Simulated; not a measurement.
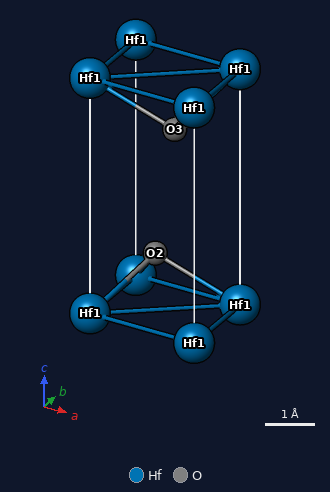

*The starting structure (ball-and-stick view of the cell of the calculation, seen slightly off an axis; atoms are numbered from 1 in the order of the input).*

Near neighbours in the crystal (not all of them lie inside the picture): Hf has 6 Hf at 3.20 Å and 6 O at 2.08 Å; O has 3 Hf at 2.08 Å.

**HfO$_{2}$: geometry relaxation**

- system: HfO$_{2}$ (P-3m1, 3 atoms in the cell)
- method: DFT PBEsol, scalar-relativistic, plane waves, PAW, no spin polarisation

The structure was built on a prototype by a generator; it need not be a known phase. It belongs to a series of runs on one base structure; here: volume × 0.980. Figures and captions count atoms from 1; the log counts them from 0 in places.

**Log**
```
Engine: dft, aarch64-unknown-linux-gnu
Pseudopotentials: kind: paw
Pseudopotential: Hf, paw, valence charge 26, recommended cutoff 420 eV (normal), Hf.paw
Pseudopotential: O, paw, valence charge 6, recommended cutoff 420 eV (normal), O.paw
Functional definition: PBEsol
  exchange = pbesol_x
  correlation = pbesol_c
Crystal: 3 atoms, lattice volume = 44.904 Å³
Basis set: ecut = 420 eV, 881 PW (Γ), exchange–correlation on 48×48×72 points (8 copies of the dense FFT grid, shifted against one another)
Bands: 23, of which v1, the nominal top of the filled ones, is band 19 counted from 1 (18 counted from 0)
Symmetry: 12 space group operations
Space group: P-3m1 (ITA 164), of the structure as read, at distance tolerance 3.6e-5 Å
k-points: 100 of 864
Non-local potential: Hf, projectors of the file, l = 0: 3, l = 1: 2, l = 2: 2, l = 3: 3
Non-local potential: O, projectors of the file, l = 0: 2, l = 1: 2, l = 2: 1
PAW form: soft (Blöchl's): semilocal exchange-correlation on the pseudo side does not see the compensation charge
PAW frozen core: Hf, regenerated for the run's functional, and the local potential with it (the file was generated under x = pbe(κ = 0.804, μ = 0.2195149727645171), c = pbe(β = 0.06672455060314922))
PAW frozen core: O, regenerated for the run's functional, and the local potential with it (the file was generated under x = pbe(κ = 0.804, μ = 0.2195149727645171), c = pbe(β = 0.06672455060314922))
PAW one-centre angular grid: Hf, 590 points (default); XC on 64 Gauss nodes
PAW one-centre angular grid: O, 110 points (default); XC on 64 Gauss nodes
Initial density: superposition of atomic densities (neutral atoms: chi_scale 0, normalization atom), corrected by the library's trained network
Initial wavefunctions: pseudopotential atomic-orbital guess
Functional: x = pbesol(κ = 0.804, μ = 0.12345679012345678), c = pbesol(β = 0.046)
SCF iter   1: F=—  HF=-16724.476171 eV  |F-HF|=—  |Δ(HF+E_count)|=         —  Δρ=1.60e-2  dr2=1.00e-1  ethr=1.77e-3  ⟨swp⟩=5.9  Hψ=9338  notcnv=0
preconditioner: auto → Resta (q_TF=auto, 2.653 Å⁻¹)  ε∞=4.5  [insulator: Δε(μ)=4.622 eV  Ē_g=17.746 eV  σ=0.050 eV  W_gap=1.00  n_scr=22 (ndim 8)  ℏωp=33.2 eV  f_vac=0.275  D(μ)=0.00/eV (n_scr^D=0)  ε∞_Penn≈4.5]
SCF iter   2: F=—  HF=-16724.451975 eV  |F-HF|=—  |Δ(HF+E_count)|=   2.42e-2  Δρ=3.34e-3  dr2=2.77e-3  ethr=2.64e-4  ⟨swp⟩=2.0  Hψ=4764  notcnv=0
SCF iter   3: F=—  HF=-16724.451572 eV  |F-HF|=—  |Δ(HF+E_count)|=   4.03e-4  Δρ=1.17e-3  dr2=5.12e-4  ethr=7.28e-6  ⟨swp⟩=2.0  Hψ=3752  notcnv=0
SCF iter   4: F=—  HF=-16724.451725 eV  |F-HF|=—  |Δ(HF+E_count)|=   1.53e-4  Δρ=5.35e-4  dr2=1.13e-4  ethr=1.35e-6  ⟨swp⟩=2.0  Hψ=3518  notcnv=0
SCF iter   5: F=—  HF=-16724.451757 eV  |F-HF|=—  |Δ(HF+E_count)|=   3.19e-5  Δρ=1.15e-4  dr2=4.57e-6  ethr=2.98e-7  ⟨swp⟩=2.0  Hψ=4077  notcnv=0
SCF iter   6: F=—  HF=-16724.451761 eV  |F-HF|=—  |Δ(HF+E_count)|=   3.82e-6  Δρ=2.34e-5  dr2=1.56e-7  ethr=1.20e-8  ⟨swp⟩=2.0  Hψ=4211  notcnv=0
SCF iter   7: F=-16724.451761 eV  HF=-16724.451761 eV  |F-HF|=1.87e-8  |Δ(HF+E_count)|=   2.19e-7  Δρ=4.16e-6  dr2=5.76e-9  ethr=2.63e-10  ⟨swp⟩=6.2  Hψ=10821  notcnv=0
SCF 1 converged in 7 iterations: F = -16724.451761 eV  dr2 = 5.76e-9
  greatest PAW one-centre occupation: 0.999 electrons in one spin orbital (limit 2), on the Hf atom at site 0 (counted from 0), in its partial waves of l = 3
relax step   1: F+E_penalty+E_count = -16724.45176129 eV  Δ(F+E_penalty+E_count) = +0.000e0 eV  max|allowed force component| = 3.038e-1 eV/Å  Δτ_max = 0.0000 Å  P = +3.772 GPa  Ω = 44.904 Å³  fix = [volume]  reactions: volume +3.772 GPa  (7 SCF iters, dr2 threshold 1.00e-7 eV, accepted)
Initial density: handed on by an earlier stage of this run
Initial wavefunctions: those handed on with the density
iter 1 solved again at ethr=4.29e-6 eV; its pass at ethr=3.10e-3 eV (dr2=1.63e-3 eV) is discarded
SCF iter   1: F=—  HF=-16724.461731 eV  |F-HF|=—  |Δ(HF+E_count)|=         —  Δρ=2.51e-3  dr2=1.51e-3  ethr=4.29e-6  ⟨swp⟩=2.0  Hψ=14879  notcnv=0
preconditioner: auto → Resta (q_TF=auto, 2.653 Å⁻¹)  ε∞=4.5  [insulator: Δε(μ)=4.661 eV  Ē_g=17.700 eV  σ=0.050 eV  W_gap=1.00  n_scr=22 (ndim 8)  ℏωp=33.2 eV  f_vac=0.266  D(μ)=0.00/eV (n_scr^D=0)  ε∞_Penn≈4.5]
SCF iter   2: F=—  HF=-16724.461533 eV  |F-HF|=—  |Δ(HF+E_count)|=   1.99e-4  Δρ=8.92e-4  dr2=2.58e-4  ethr=3.97e-6  ⟨swp⟩=2.0  Hψ=3772  notcnv=0
SCF iter   3: F=—  HF=-16724.461531 eV  |F-HF|=—  |Δ(HF+E_count)|=   1.44e-6  Δρ=4.67e-4  dr2=6.13e-5  ethr=6.78e-7  ⟨swp⟩=2.0  Hψ=2676  notcnv=0
SCF iter   4: F=—  HF=-16724.461556 eV  |F-HF|=—  |Δ(HF+E_count)|=   2.50e-5  Δρ=6.43e-5  dr2=1.90e-6  ethr=1.61e-7  ⟨swp⟩=2.0  Hψ=3991  notcnv=0
SCF iter   5: F=—  HF=-16724.461555 eV  |F-HF|=—  |Δ(HF+E_count)|=   1.36e-6  Δρ=4.48e-5  dr2=8.78e-7  ethr=7.89e-10  ⟨swp⟩=7.2  Hψ=12250  notcnv=0
SCF iter   6: F=-16724.461558 eV  HF=-16724.461557 eV  |F-HF|=2.20e-7  |Δ(HF+E_count)|=   2.37e-6  Δρ=1.17e-5  dr2=7.96e-8  ethr=7.89e-10  ⟨swp⟩=3.8  Hψ=11485  notcnv=0
SCF 2 converged in 6 iterations: F = -16724.461558 eV  dr2 = 7.96e-8
relax step   2: F+E_penalty+E_count = -16724.46155762 eV  Δ(F+E_penalty+E_count) = -9.796e-3 eV  max|allowed force component| = 1.308e-2 eV/Å  Δτ_max = 0.0197 Å  P = +0.170 GPa  Ω = 44.904 Å³  energy of the carried Pulay correction = -9.151e-17 eV  fix = [volume]  reactions: volume +0.170 GPa  (6 SCF iters, dr2 threshold 3.00e-7 eV, accepted)
iter 1 solved again at ethr=9.67e-9 eV; its pass at ethr=3.10e-3 eV (dr2=3.67e-6 eV) is discarded
SCF iter   1: F=—  HF=-16724.461583 eV  |F-HF|=—  |Δ(HF+E_count)|=         —  Δρ=1.13e-4  dr2=3.64e-6  ethr=9.67e-9  ⟨swp⟩=2.0  Hψ=11497  notcnv=0
preconditioner: auto → Resta (q_TF=auto, 2.653 Å⁻¹)  ε∞=4.5  [insulator: Δε(μ)=4.688 eV  Ē_g=17.713 eV  σ=0.050 eV  W_gap=1.00  n_scr=22 (ndim 8)  ℏωp=33.2 eV  f_vac=0.266  D(μ)=0.00/eV (n_scr^D=0)  ε∞_Penn≈4.5]
SCF iter   2: F=—  HF=-16724.461565 eV  |F-HF|=—  |Δ(HF+E_count)|=   1.73e-5  Δρ=4.03e-5  dr2=4.17e-7  ethr=9.57e-9  ⟨swp⟩=2.0  Hψ=3776  notcnv=0
SCF iter   3: F=—  HF=-16724.461566 eV  |F-HF|=—  |Δ(HF+E_count)|=   6.44e-8  Δρ=2.18e-5  dr2=1.41e-7  ethr=1.10e-9  ⟨swp⟩=2.5  Hψ=3514  notcnv=0
SCF iter   4: F=—  HF=-16724.461566 eV  |F-HF|=—  |Δ(HF+E_count)|=   1.17e-7  Δρ=1.14e-5  dr2=4.59e-8  ethr=3.70e-10  ⟨swp⟩=2.0  Hψ=3508  notcnv=0
SCF iter   5: F=-16724.461566 eV  HF=-16724.461566 eV  |F-HF|=1.13e-8  |Δ(HF+E_count)|=   5.18e-9  Δρ=2.89e-6  dr2=6.99e-9  ethr=2.82e-11  ⟨swp⟩=3.7  Hψ=10714  notcnv=0
SCF 3 converged in 5 iterations: F = -16724.461566 eV  dr2 = 6.99e-9
relax step   3: F+E_penalty+E_count = -16724.46156565 eV  Δ(F+E_penalty+E_count) = -8.031e-6 eV  max|allowed force component| = 3.399e-3 eV/Å  Δτ_max = 0.0009 Å  P = +0.247 GPa  Ω = 44.904 Å³  fix = [volume]  reactions: volume +0.247 GPa  (5 SCF iters, dr2 threshold 1.07e-8 eV, accepted)
Initial wavefunctions: pseudopotential atomic-orbital guess (no wavefunctions were taken with the density)
iter 1 solved again at ethr=9.52e-8 eV; its pass at ethr=3.10e-3 eV (dr2=3.62e-5 eV) is discarded
SCF iter   1: F=—  HF=-16724.461905 eV  |F-HF|=—  |Δ(HF+E_count)|=         —  Δρ=1.02e-4  dr2=5.18e-7  ethr=9.52e-8  ⟨swp⟩=4.0  Hψ=16109  notcnv=0
preconditioner: auto → Resta (q_TF=auto, 2.653 Å⁻¹)  ε∞=4.5  [insulator: Δε(μ)=4.687 eV  Ē_g=17.713 eV  σ=0.050 eV  W_gap=1.00  n_scr=22 (ndim 8)  ℏωp=33.2 eV  f_vac=0.266  D(μ)=0.00/eV (n_scr^D=0)  ε∞_Penn≈4.5]
SCF iter   2: F=—  HF=-16724.461895 eV  |F-HF|=—  |Δ(HF+E_count)|=   1.09e-5  Δρ=5.25e-5  dr2=1.35e-7  ethr=1.36e-9  ⟨swp⟩=2.1  Hψ=3599  notcnv=0
SCF iter   3: F=—  HF=-16724.461897 eV  |F-HF|=—  |Δ(HF+E_count)|=   2.23e-6  Δρ=3.30e-6  dr2=2.62e-9  ethr=3.54e-10  ⟨swp⟩=2.0  Hψ=3804  notcnv=0
SCF iter   4: F=—  HF=-16724.461897 eV  |F-HF|=—  |Δ(HF+E_count)|=  7.60e-10  Δρ=1.12e-6  dr2=3.52e-10  ethr=6.89e-12  ⟨swp⟩=2.0  Hψ=4202  notcnv=0
SCF iter   5: F=-16724.461897 eV  HF=-16724.461897 eV  |F-HF|=2.04e-10  |Δ(HF+E_count)|=   1.00e-9  Δρ=4.43e-7  dr2=9.77e-11  ethr=1.00e-12  ⟨swp⟩=6.0  Hψ=10969  notcnv=0
SCF 4 converged in 5 iterations: F = -16724.461897 eV  dr2 = 9.77e-11
relax step   4: F+E_penalty+E_count = -16724.46189674 eV  Δ(F+E_penalty+E_count) = -3.311e-4 eV  max|allowed force component| = 3.918e-3 eV/Å  Δτ_max = 0.0000 Å  P = +0.257 GPa  Ω = 44.904 Å³  fix = [volume]  reactions: volume +0.257 GPa  stress off target by 7.64e-2 GPa on what of the cell is left free  SCF on the basis re-selected at this cell (its energy is not comparable with the rows above)  (5 SCF iters)
```

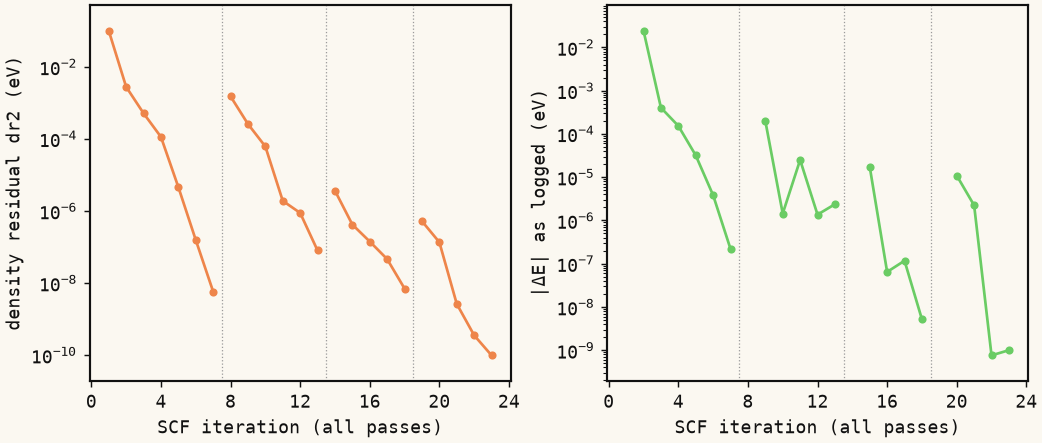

*Convergence of the self-consistent field: density residual dr2 and size of the energy change against the SCF iteration. The dotted lines part the SCF passes of the relaxation: geometry steps, rejected trials and re-solves on a re-selected basis.*

The passes take 7, 6, 5 and 5 iterations.

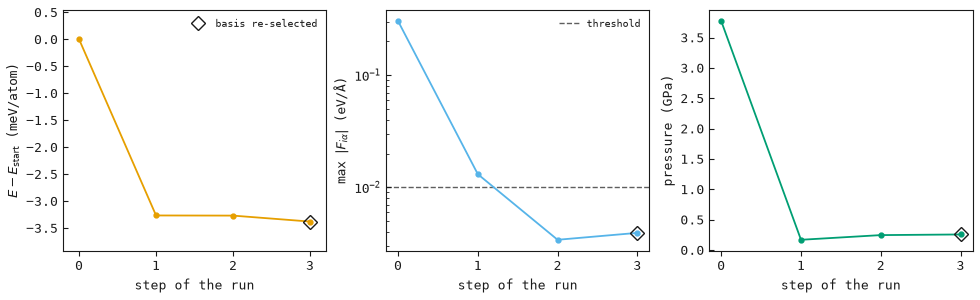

*Progress of the relaxation, step by step (the first geometry is step 0 here and step 1 in the log).*

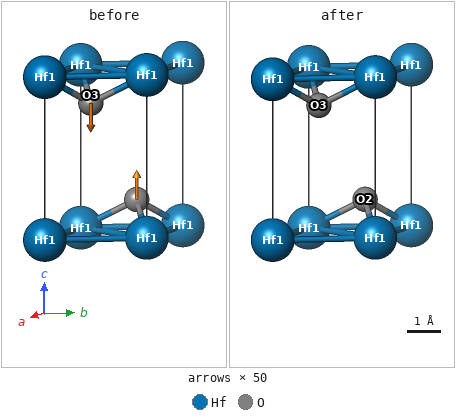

*Before (left) and after (right) the relaxation, at one scale (ball-and-stick view of the cell of the calculation, seen slightly off an axis). The orange arrows give the displacements (without the part carried along by the change of the cell), magnified 50 times.*

The energy falls by 3.3 meV per atom in 2 geometry steps. Largest force component: 0.3 eV/Å at the start, 0.0039 eV/Å at the end. Pressure: 3.77 GPa at the start and 0.26 GPa at the end. The largest moves relative to the cell, 0.019 Å, are those of O2 and O3. Hf stays in place. The drawn cell changes at constant volume: a = b 3.197 → 3.217 Å (+0.6 %), c 5.072 → 5.009 Å (−1.3 %). Distances before and after: Hf1–Hf1 3.197 → 3.217 Å, Hf1–O2 2.080 → 2.093 Å. The space group stays P-3m1 (No. 164). A last SCF at the same geometry on a re-selected plane-wave basis shifts the energy by −0.1 meV per atom. (Atoms are counted from 1 in the order of the input.)

```
basis re-selected at this cell: Δ(F+E_penalty+E_count) = -3.311e-4 eV, ΔP = +0.011 GPa vs the last step (what re-selecting the basis moved, of the pressure what is left beyond the Pulay correction that the steps carried, after the strain that the cell walked since its last selection, with what the two solves' SCF thresholds leave and, on support functions, any second-order correction that the steps lacked; it is no measure of the basis error at this ecutwfc). This SCF's stress stands 7.64e-2 GPa from its target on what of the cell is left free (relax.cell.stress_tol is 1.00e-1 GPa) and its largest allowed force component is 3.92e-3 eV/Å (relax.f_tol is 1.00e-2 eV/Å): within both
SCF converged after 5 iterations
Free energy (F): -16724.461897 eV
Harris-Foulkes:  -16724.461897 eV  (|F-HF|=2.04e-10)
Internal energy: -16724.461897 eV  (E = F + TS)
E sigma→0 (E₀):  -16724.461897 eV
Fermi energy:    10.995137 eV
--- Per-component energies (eV) ---
  E_band       = -188.798146
  E_kinetic    = 770.666220
  E_local      = -8371.616268  (includes V_loc(G=0)·N_el)
  E_nonlocal   = -1140.471237
  E_hartree    = 3827.720043
  E_xc         = -442.872495
  E_vxc        = -452.215940  (∫ρ·V_xc dr)
  E_paw        = -7111.841167  (= ΣΔE_a)
  E_vpaw       = 1349.394529  (= ΣTr[D̂ρ^β])
  E_aug_tail   = 0.004940  (compensation charges beyond the density's cutoff)
  E_ewald      = -4257.373600
  E_core_change = 1.321667  (= ΣΔE_core)
  E_smearing   = -0.000000  (= −TS)
  E_closure    = 0.000000  (closes the sum)
  Σ components = -16724.461897   (vs F -16724.461897, Δ=0.00e0)
--- Forces (eV/Å), atoms counted from 1 ---
  atom   1  Hf     0.00000000     0.00000000     0.00000000
  atom   2  O     -0.00000000     0.00000000     0.00391835
  atom   3  O      0.00000000    -0.00000000    -0.00391835
  max |Σ_I F_I| component: 6.94e-18 eV/Å
--- Stress (GPa, compression-positive) ---
        0.295627       0.000000       0.000000
        0.000000       0.295627      -0.000000
        0.000000      -0.000000       0.181059
  P = ⅓ Tr σ = 0.2574 GPa (2.574 kbar)
--- Band table (eV; the first three rows and the last of 100) ---
  k-point 0: bands = ["-51.3113", "-20.2549", "-19.7662", "-19.7662", "-8.5418", "-6.6473", "-1.1651", "-1.1651", "-1.1585", "-1.1174", "-1.1174", "-1.0333", "-0.9779", "4.8887", "4.8887", "4.9664", "8.3860", "8.4123", "8.4123", "13.7836", "13.7836", "13.8757", "16.4799"]
  k-point 1: bands = ["-51.3113", "-20.2555", "-19.7662", "-19.7662", "-8.5289", "-6.6638", "-1.1652", "-1.1652", "-1.1586", "-1.1174", "-1.1174", "-1.0333", "-0.9812", "4.8913", "4.8913", "5.0785", "8.1904", "8.4048", "8.4048", "13.7737", "13.7737", "14.0801", "16.5302"]
  k-point 2: bands = ["-51.3113", "-20.2566", "-19.7662", "-19.7662", "-8.5023", "-6.6976", "-1.1653", "-1.1653", "-1.1586", "-1.1173", "-1.1173", "-1.0333", "-0.9877", "4.8975", "4.8975", "5.3444", "7.7750", "8.3909", "8.3909", "13.7541", "13.7541", "14.5204", "16.6845"]
  k-point 99: bands = ["-51.2647", "-20.3698", "-20.3698", "-20.0339", "-7.1247", "-7.1247", "-1.1544", "-1.1476", "-1.1476", "-1.1241", "-1.0805", "-1.0705", "-1.0705", "5.5870", "5.5870", "5.6904", "7.5204", "7.5204", "7.8519", "13.9594", "15.1323", "15.1323", "19.0280"]
--- Relaxed structure (3 steps of the walk, 3 accepted, 1 SCFs on fresh bases) ---
  F+E_penalty+E_count = -16724.46189674 eV   max|allowed force component| = 3.918e-3 eV/Å   (the final SCF, on the basis selected at the relaxed cell)
  cell:  # Å, volume = 44.9040 Å³
    - [3.2173910279745206, -2.905000438170781e-11, -6.437615755008289e-19]
    - [-1.6086955139621022, 2.7863423641485894, 6.437615755075488e-19]
    - [-1.0213604486697656e-18, 5.896827300037327e-19, 5.0089493223783945]
  atoms:
    - { symbol: Hf, position: [1.5376836158979702e-35, 9.419225437837939e-36, 7.124727386829505e-21] }
    - { symbol: O, position: [0.33333333333333337, 0.6666666666666666, 0.19272107288871546] }
    - { symbol: O, position: [0.6666666666666667, 0.3333333333333333, 0.8072789271112845] }
```

The run was set up as follows.

**The input**
```yaml
crystal:
  lattice:
    - [3.1971777495, 0.0, 0.0]
    - [-1.5985888747, 2.7688371515, 0.0]
    - [0.0, 0.0, 5.0724849463]
  atoms:
    - { symbol: Hf, position: [0.0, 0.0, 0.0] }
    - { symbol: O, position: [0.3333333333, 0.6666666667, 0.1890109153] }
    - { symbol: O, position: [0.6666666667, 0.3333333333, 0.8109890847] }
basis:
  ecutwfc: 420
  ecutrho_ratio: 4
kpoints:
  mp_grid: { grid: [12, 12, 6] }
hamiltonian:
  xc: pbesol
scf:
  occupations: { method: gaussian, width: 0.05 }
output:
  forces: true
  stress: true
  eigenvalues: true
relax:
  f_tol: 0.01
  max_steps: 40
  cell: { stress_tol: 0.1, fix: [volume] }
```

**Summary**

```json
{"quantity": "outcome", "value": "converged"}
{"quantity": "space group (tolerance 0.01 Å)", "value": "P-3m1 (164)"}
{"quantity": "electrons treated", "value": "38"}
{"quantity": "free energy", "value": "−16724.4619 eV"}
{"quantity": "Fermi energy", "value": "10.995 eV"}
{"quantity": "gap on the k-point mesh", "value": "4.69 eV"}
{"quantity": "pressure", "value": "0.26 GPa"}
{"quantity": "final volume", "value": "44.90 Å³"}
{"quantity": "largest force (length of the vector) at the end", "value": "0.004 eV/Å"}
{"quantity": "final cell", "value": "a = 3.217 Å, b = 3.217 Å, c = 5.009 Å, α = 90.00°, β = 90.00°, γ = 120.00°"}
{"quantity": "hardware", "value": "4 threads of an Arm (aarch64) CPU, shared host"}
{"quantity": "wall time", "value": "11 s (CPU time 39 s)"}
{"quantity": "peak memory", "value": "0.43 GiB"}
```

Spin–orbit coupling is left out, which matters for Hf.
